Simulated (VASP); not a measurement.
# TiO2: excitons from the Bethe-Salpeter equation

Wanted: the lowest vertical excitons of TiO2 and its absorption. The cell has space group P3_121. The start is a cell from a database of measured crystal structures.

Main program and level: VASP 6.6.1; LDA, no spin polarisation; plane waves and PAW (Ti_sv_GW, O_GW), in the first sound run; inputs show where later runs differ.

## Step 1: Starting point

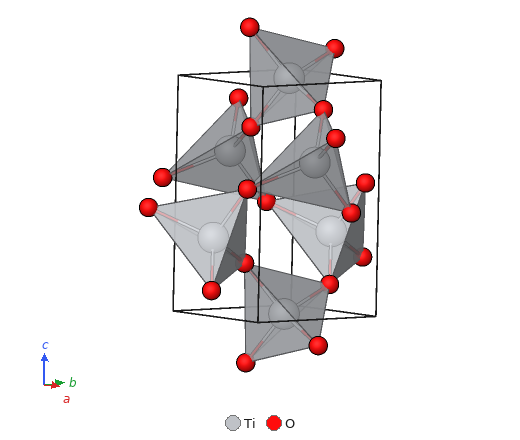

Start, viewed slightly off an axis; titanium light grey, oxygen red. Some periodic images of atoms are drawn too.

Structure file:

```cif
data_structure
_symmetry_space_group_name_H-M 'P 1'
_symmetry_Int_Tables_number 1
_cell_length_a 5.2910
_cell_length_b 5.2910
_cell_length_c 6.1330
_cell_angle_alpha 90.000
_cell_angle_beta 90.000
_cell_angle_gamma 120.000
_cell_volume 148.69
loop_
_atom_site_label
_atom_site_type_symbol
_atom_site_fract_x
_atom_site_fract_y
_atom_site_fract_z
_atom_site_occupancy
Ti1 Ti 0.45300 0.00000 0.33333 1
Ti2 Ti 0.00000 0.45300 0.66667 1
Ti3 Ti 0.54700 0.54700 0.00000 1
O4 O 0.40800 0.30300 0.21500 1
O5 O 0.69700 0.10500 0.54833 1
O6 O 0.89500 0.59200 0.88167 1
O7 O 0.30300 0.40800 0.78500 1
O8 O 0.10500 0.69700 0.45167 1
O9 O 0.59200 0.89500 0.11833 1
```

## Step 2: Ground state

The orbitals come from a self-consistent LDA run with a tight EDIFF and a narrow smearing. KPOINTS_OPT adds the bands along a path, which shows whether the mesh holds the band edges.

INCAR reads:

```
SYSTEM = TiO2
PREC = Accurate
ENCUT = 440
EDIFF = 1E-08
NELM = 100
ISMEAR = 0
SIGMA = 0.01
LREAL = .FALSE.
ALGO = Normal
GGA = CA
NBANDS = 45
LASPH = .TRUE.
LORBIT = 11
LWAVE = .TRUE.
LCHARG = .FALSE.
KPAR = 4
```

POSCAR reads:

```
TiO2
1.0
    5.2910000000      0.0000000000      0.0000000000
   -2.6455000000      4.5821404114      0.0000000000
    0.0000000000      0.0000000000      6.1330000000
Ti O
3 6
Direct
    0.4530000000      0.0000000000      0.3333333333
    0.0000000000      0.4530000000      0.6666666667
    0.5470000000      0.5470000000      0.0000000000
    0.4080000000      0.3030000000      0.2150000000
    0.6970000000      0.1050000000      0.5483333333
    0.8950000000      0.5920000000      0.8816666667
    0.3030000000      0.4080000000      0.7850000000
    0.1050000000      0.6970000000      0.4516666667
    0.5920000000      0.8950000000      0.1183333333
```

KPOINTS reads:

```
Automatic mesh
0
Gamma
3 3 4
0 0 0
```

KPOINTS_OPT reads:

```
Line mode
8
Line-mode
Reciprocal
  0.00000000   0.00000000   0.00000000 GAMMA
  0.50000000   0.00000000   0.00000000 M

  0.50000000   0.00000000   0.00000000 M
  0.33333333   0.33333333   0.00000000 K

  0.33333333   0.33333333   0.00000000 K
  0.00000000   0.00000000   0.00000000 GAMMA

  0.00000000   0.00000000   0.00000000 GAMMA
  0.00000000   0.00000000   0.50000000 A

  0.00000000   0.00000000   0.50000000 A
  0.50000000   0.00000000   0.50000000 L

  0.50000000   0.00000000   0.50000000 L
  0.33333333   0.33333333   0.50000000 H

  0.33333333   0.33333333   0.50000000 H
  0.00000000   0.00000000   0.50000000 A

  0.50000000   0.00000000   0.50000000 L
  0.50000000   0.00000000   0.00000000 M

  0.33333333   0.33333333   0.00000000 K
  0.33333333   0.33333333   0.50000000 H
```

Potentials, in the order of the species: Ti_sv_GW and O_GW (LDA family, release 64).

Launch:

```bash
> mpirun -np 8 vasp_std
```

What it wrote:

```text
[banner, memory and clock lines left out]
running    8 mpi-ranks, on    1 nodes
 distrk:  each k-point on    2 cores,    4 groups
 distr:  one band on    1 cores,    2 groups

 POSCAR found type information on POSCAR TiO
 POSCAR found :  2 types and       9 ions
|                                                                             |
|           W    W    AA    RRRRR   N    N  II  N    N   GGGG   !!!           |
|           W    W   A  A   R    R  NN   N  II  NN   N  G    G  !!!           |
|           W    W  A    A  R    R  N N  N  II  N N  N  G       !!!           |
|           W WW W  AAAAAA  RRRRR   N  N N  II  N  N N  G  GGG   !            |
|           WW  WW  A    A  R   R   N   NN  II  N   NN  G    G                |
|           W    W  A    A  R    R  N    N  II  N    N   GGGG   !!!           |
|                                                                             |
|     For optimal performance we recommend to set                             |
|       NCORE = 2 up to number-of-cores-per-socket                            |
|     NCORE specifies how many cores store one orbital (NPAR=cpu/NCORE).      |
|     This setting can greatly improve the performance of VASP for DFT.       |
|     The default, NCORE=1 might be grossly inefficient on modern             |
|     multi-core architectures or massively parallel machines. Do your        |
|     Unfortunately you need to use the default for GW and RPA                |
|     calculations (for HF NCORE is supported but not extensively tested      |
|     yet).                                                                   |
|                                                                             |

 LDA part: xc-table for (Slater(with rela. corr.)+CA(PZ))
 , standard interpolation
|                                                                             |
|           W    W    AA    RRRRR   N    N  II  N    N   GGGG   !!!           |
|           W    W   A  A   R    R  NN   N  II  NN   N  G    G  !!!           |
|           W    W  A    A  R    R  N N  N  II  N N  N  G       !!!           |
|           W WW W  AAAAAA  RRRRR   N  N N  II  N  N N  G  GGG   !            |
|           WW  WW  A    A  R   R   N   NN  II  N   NN  G    G                |
|           W    W  A    A  R    R  N    N  II  N    N   GGGG   !!!           |
|                                                                             |
|     The number of bands has been changed from the values supplied in        |
|     The orbitals not found in the WAVECAR file will be initialized with     |
|     random numbers, which is usually adequate. For correlated               |
|     calculations, however, you should redo the groundstate calculation.     |
|     I found NBANDS = 45. Now, NBANDS = 46.                                  |
|                                                                             |

 POSCAR, INCAR and KPOINTS ok, starting setup
 FFT: planning ... GRIDC
 FFT: planning ... GRID_SOFT
 FFT: planning ... GRID
 WAVECAR not read
 entering main loop
       N       E                     dE             d eps       ncg     rms          rms(c)
DAV:   1     0.133313256403E+04    0.13331E+04   -0.31852E+04  1016   0.142E+03
DAV:   2     0.124830049169E+03   -0.12083E+04   -0.11676E+04  1572   0.992E+02
DAV:   3    -0.105539820944E+03   -0.23037E+03   -0.22498E+03  1640   0.441E+02
DAV:   4    -0.122335297549E+03   -0.16795E+02   -0.16725E+02  1672   0.162E+02
DAV:   5    -0.123275054392E+03   -0.93976E+00   -0.93701E+00  1648   0.377E+01    0.357E+01
DAV:   6    -0.936117029045E+02    0.29663E+02   -0.18512E+02  1696   0.128E+02    0.201E+01
DAV:   7    -0.929043927091E+02    0.70731E+00   -0.26694E+01  1688   0.687E+01    0.133E+01
DAV:   8    -0.927674798550E+02    0.13691E+00   -0.25071E+00  1680   0.189E+01    0.275E+00
DAV:   9    -0.926943116788E+02    0.73168E-01   -0.30111E-01  1656   0.892E+00    0.817E-01
DAV:  10    -0.926947268999E+02   -0.41522E-03   -0.59341E-02  1680   0.229E+00    0.205E-01
DAV:  11    -0.926948044124E+02   -0.77513E-04   -0.83599E-03  1680   0.105E+00    0.162E-01
DAV:  12    -0.926946837127E+02    0.12070E-03   -0.12027E-03  1752   0.285E-01    0.385E-02
DAV:  13    -0.926946846435E+02   -0.93082E-06   -0.15427E-04  1632   0.148E-01    0.130E-02
DAV:  14    -0.926946871570E+02   -0.25135E-05   -0.37844E-05  1680   0.764E-02    0.101E-02
DAV:  15    -0.926946856418E+02    0.15153E-05   -0.54232E-06  1680   0.339E-02    0.303E-03
DAV:  16    -0.926946856169E+02    0.24863E-07   -0.15376E-06  1688   0.915E-03    0.119E-03
DAV:  17    -0.926946856446E+02   -0.27718E-07   -0.26457E-07  1608   0.696E-03    0.112E-03
DAV:  18    -0.926946856179E+02    0.26717E-07   -0.10916E-07  1240   0.444E-03    0.923E-05
DAV:  19    -0.926946856198E+02   -0.18999E-08   -0.24832E-08  1000   0.178E-03
   1 F= -.92694686E+02 E0= -.92694686E+02  d E =-.591075E-88
 Start KPOINTS_OPT (optional k-point list driver)
k-point batch [1-10\72]
       N       E                     dE             ncg
DAV:   1     0.340297258661E+04   -0.59533E+04      952
DAV:   2    -0.926252201343E+04   -0.12665E+05     1452
DAV:   3    -0.115638443096E+05   -0.23013E+04     1624
DAV:   4    -0.118253352516E+05   -0.26149E+03     1744
DAV:   5    -0.118502433249E+05   -0.24908E+02     1608
DAV:   6    -0.118530994155E+05   -0.28561E+01     1752
DAV:   7    -0.118534387028E+05   -0.33929E+00     1648
DAV:   8    -0.118534826916E+05   -0.43989E-01     1784
DAV:   9    -0.118534886242E+05   -0.59326E-02     1640
DAV:  10    -0.118534894706E+05   -0.84643E-03     1768
DAV:  11    -0.118534895958E+05   -0.12519E-03     1608
DAV:  12    -0.118534896143E+05   -0.18534E-04     1392
DAV:  13    -0.118534896171E+05   -0.28132E-05     1352
DAV:  14    -0.118534896176E+05   -0.43023E-06     1200
DAV:  15    -0.118534896176E+05   -0.65069E-07     1016
DAV:  16    -0.118534896176E+05   -0.99753E-08      880
[...]
k-point batch [71-72\72]
       N       E                     dE             ncg
DAV:   1     0.138187097723E+05   -0.28988E+04      192
DAV:   2     0.112845773528E+05   -0.25341E+04      292
DAV:   3     0.108196473185E+05   -0.46493E+03      320
DAV:   4     0.107673570601E+05   -0.52290E+02      352
DAV:   5     0.107629053345E+05   -0.44517E+01      320
DAV:   6     0.107624177198E+05   -0.48761E+00      368
DAV:   7     0.107623629266E+05   -0.54793E-01      312
DAV:   8     0.107623552726E+05   -0.76540E-02      368
DAV:   9     0.107623542078E+05   -0.10648E-02      320
DAV:  10     0.107623540461E+05   -0.16167E-03      368
DAV:  11     0.107623540247E+05   -0.21486E-04      296
DAV:  12     0.107623540216E+05   -0.30196E-05      272
DAV:  13     0.107623540212E+05   -0.42887E-06      272
DAV:  14     0.107623540211E+05   -0.59128E-07      224
DAV:  15     0.107623540211E+05   -0.90222E-08      176
 writing wavefunctions
```

The job ended after 2.2 min (8 MPI ranks of AMD EPYC 7R43, shared host; peak memory 1.5 GiB; 17 min of CPU time).

Lines that name or quote the potential files are left out of all logs, and their timing lines are given in words.

Parts of OUTCAR (step 2):

```text
ion  position               nearest neighbor table
   1  0.453  0.000  0.333-   9 1.73   5 1.73   4 1.88   8 1.88
   2  0.000  0.453  0.667-   8 1.73   6 1.73   7 1.88   5 1.88
   3  0.547  0.547  0.000-   4 1.73   7 1.73   9 1.88   6 1.88
   4  0.408  0.303  0.215-   3 1.73   1 1.88
   5  0.697  0.105  0.548-   1 1.73   2 1.88
   6  0.895  0.592  0.882-   2 1.73   3 1.88
   7  0.303  0.408  0.785-   3 1.73   2 1.88
   8  0.105  0.697  0.452-   2 1.73   1 1.88
   9  0.592  0.895  0.118-   1 1.73   3 1.88

  LATTYP: Found a hexagonal cell.
 ALAT       =     5.2910000000
 C/A-ratio  =     1.1591381591

 Subroutine GETGRP returns: Found  6 space group operations
 (whereof  2 operations were pure point group operations)

The static configuration has the point symmetry C_2 .
 The point group associated with its full space group is D_3 .

 Found     10 irreducible k-points:

   k-points           NKPTS =     10   k-points in BZ     NKDIM =     10   number of bands    NBANDS=     46

   dimension x,y,z NGX =    36 NGY =   36 NGZ =   42
   dimension x,y,z NGXF=    72 NGYF=   72 NGZF=   84

   ENCUT  =  440.0 eV  32.34 Ry    5.69 a.u.   9.05  9.05 10.49*2*pi/ulx,y,z

   NELECT =      72.0000    total number of electrons

 k-points in reciprocal lattice and weights: Automatic mesh
   0.00000000  0.00000000  0.00000000       0.028
   0.33333333  0.00000000  0.00000000       0.167
   0.33333333  0.33333333  0.00000000       0.056
   0.00000000  0.00000000  0.25000000       0.056
   0.33333333  0.00000000  0.25000000       0.167
   0.00000000  0.33333333  0.25000000       0.167
   0.33333333  0.33333333  0.25000000       0.111
   0.00000000  0.00000000  0.50000000       0.028
   0.33333333  0.00000000  0.50000000       0.167
   0.33333333  0.33333333  0.50000000       0.056

 average (electrostatic) potential at core
       1-101.2890       2-101.2890       3-101.2890       4 -74.8364       5 -74.8364
       6 -74.8364       7 -74.8364       8 -74.8364       9 -74.8364

 E-fermi :  -0.6305

 k-point     1 :       0.0000    0.0000    0.0000
  band No.  band energies     occupation
    ...
     32      -1.4974      2.00000
     33      -1.4437      2.00000
     34      -1.0241      2.00000
     35      -0.9969      2.00000
     36      -0.9969      2.00000
     37       2.9881      0.00000
     38       3.5292      0.00000
     39       3.5292      0.00000
     40       3.9644      0.00000
     41       3.9645      0.00000
    ...

 k-point     2 :       0.3333    0.0000    0.0000
  band No.  band energies     occupation
    ...
     32      -1.4712      2.00000
     33      -1.4491      2.00000
     34      -1.3195      2.00000
     35      -1.0958      2.00000
     36      -0.7985      2.00000
     37       3.1455      0.00000
     38       3.2593      0.00000
     39       3.5901      0.00000
     40       3.9007      0.00000
     41       4.2520      0.00000
    ...

 k-point     3 :       0.3333    0.3333    0.0000
  band No.  band energies     occupation
    ...
     32      -1.8893      2.00000
     33      -1.6184      2.00000
     34      -1.0630      2.00000
     35      -1.0630      2.00000
     36      -0.8432      2.00000
     37       3.0762      0.00000
     38       3.4725      0.00000
     39       3.4725      0.00000
     40       4.3303      0.00000
     41       4.3311      0.00000
    ...

  Total       -3.6312145     -3.6312145      0.4467726      0.0000000      0.0000000      0.0000000
  in kB      -39.1276138    -39.1276138      4.8141317      0.0000000      0.0000000      0.0000000
  external PRESSURE =     -24.4803653 kB  Pullay stress =       0.0000000 kB

  energy-cutoff  :      440.00
  volume of cell :      148.69
      direct lattice vectors                 reciprocal lattice vectors
     5.291000000  0.000000000  0.000000000     0.189000189  0.109119310  0.000000000
    -2.645500000  4.582140411  0.000000000     0.000000000  0.218238620  0.000000000
     0.000000000  0.000000000  6.133000000     0.000000000  0.000000000  0.163052340

 POSITION                                       TOTAL-FORCE (eV/Angst)
 -----------------------------------------------------------------------------------
      2.39682      0.00000      2.04433        -2.057909     -0.000000     -0.000000
     -1.19841      2.07571      4.08867         1.028955     -1.782202      0.000000
      1.44709      2.50643      0.00000         1.028955      1.782202      0.000000
      1.35714      1.38839      1.31860         0.572707     -1.270650      1.182274
      3.41005      0.48112      3.36293         0.814061      1.131304      1.182274
      3.16931      2.71263      5.40726        -1.386769      0.139346      1.182274
      0.52381      1.86951      4.81440        -1.386769     -0.139346     -1.182274
     -1.28836      3.19375      2.77007         0.572707      1.270650     -1.182274
      0.76455      4.10102      0.72574         0.814061     -1.131304     -1.182274
 -----------------------------------------------------------------------------------
    total drift:                               -0.000000     -0.000002      0.000000

  FREE ENERGIE OF THE ION-ELECTRON SYSTEM (eV)
  ---------------------------------------------------
  free  energy   TOTEN  =       -92.6946856198 eV

  energy  without entropy=      -92.6946856198  energy(sigma->0) =      -92.69468562

 total charge
# of ion       s       p       d       f       tot
--------------------------------------------------
    1        2.276   6.149   1.652   0.053  10.130
    2        2.276   6.149   1.652   0.053  10.130
    3        2.276   6.149   1.652   0.053  10.130
    4        1.555   3.434   0.000   0.000   4.989
    5        1.555   3.434   0.000   0.000   4.989
    6        1.555   3.434   0.000   0.000   4.989
    7        1.555   3.434   0.000   0.000   4.989
    8        1.555   3.434   0.000   0.000   4.989
    9        1.555   3.434   0.000   0.000   4.989
--------------------------------------------------
tot         16.155  39.050   4.957   0.158  60.320

[... 3 further parts left out ...]
```

Numbers from this step:

* free energy (TOTEN): -92.6947 eV
* Fermi energy: -0.6305 eV
* pressure: -2.448 GPa
* least gap on mesh and path: 3.713 eV
* least direct gap on mesh and path: 3.813 eV

The highest empty bands on the path are converged less tightly, to about 0.1 eV. Electronic bands along the path, in eV, zero at the valence-band top; v1 is the highest filled band, c1 the lowest empty one:

```
    point     v4     v3     v2     v1    c1    c2    c3    c4
        Γ  -0.72  -0.30  -0.27  -0.27  3.71  4.25  4.25  4.69
        M  -0.70  -0.63  -0.34   0.00  3.88  3.90  4.35  4.77
        K  -0.89  -0.34  -0.34  -0.12  3.80  4.20  4.20  5.06
        Γ  -0.72  -0.30  -0.27  -0.27  3.71  4.25  4.25  4.69
        A  -0.70  -0.16  -0.16  -0.04  3.77  4.24  4.24  4.41
        L  -0.54  -0.54  -0.29  -0.17  4.18  4.40  4.45  4.89
        H  -0.85  -0.42  -0.42  -0.27  4.44  4.44  4.54  4.79
        A  -0.70  -0.16  -0.16  -0.04  3.77  4.24  4.24  4.41
jump to L  -0.54  -0.54  -0.29  -0.17  4.18  4.40  4.45  4.89
        M  -0.70  -0.63  -0.34   0.00  3.88  3.90  4.35  4.77
jump to K  -0.89  -0.34  -0.34  -0.12  3.80  4.20  4.20  5.06
        H  -0.85  -0.42  -0.42  -0.27  4.44  4.44  4.54  4.79
```

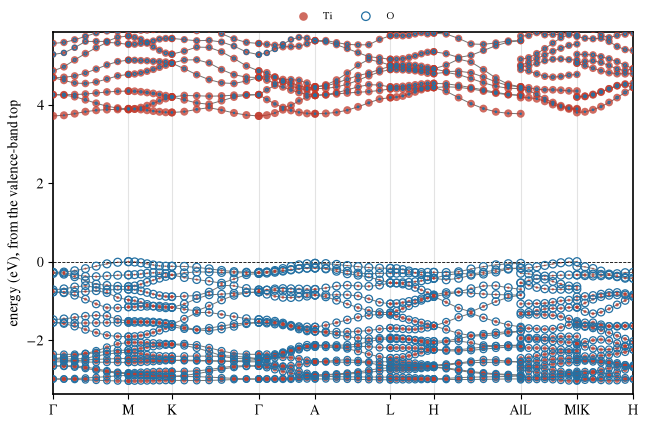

Electronic bands along the path; dots are coloured as in the legend, and their area grows with the weight.

The cell has a gap of 3.71 eV on mesh and path and a pressure of -2.4 GPa, which holds the misfit of the given cell and coordinates with this functional, and any error of cutoff, mesh and data sets. Forces of up to 2.1 eV/Å remain in these settings, which points to faulty coordinates in the entry.

(Part 1 of 3 ends here.)

[Lines on the potential files, build, host, timing and source positions are cut from VASP's logs without a mark.]

[Logs are printed without paths, hosts, clocks, repeated set-up lines and the standing remarks that a program may print on its own settings, such as how far it seeks lower states.]

[Hosts, paths, dates, database ids (printed as entryN), source tags and the programs' standing remarks are cut or masked in the printed files.]

[Pressures printed for these runs are not shown converged in the cutoff: they can be off by several GPa and have the wrong sign.]

[In band tables of VASP the shares of atoms and orbitals are scaled to a sum of 1 inside the atoms' spheres.]
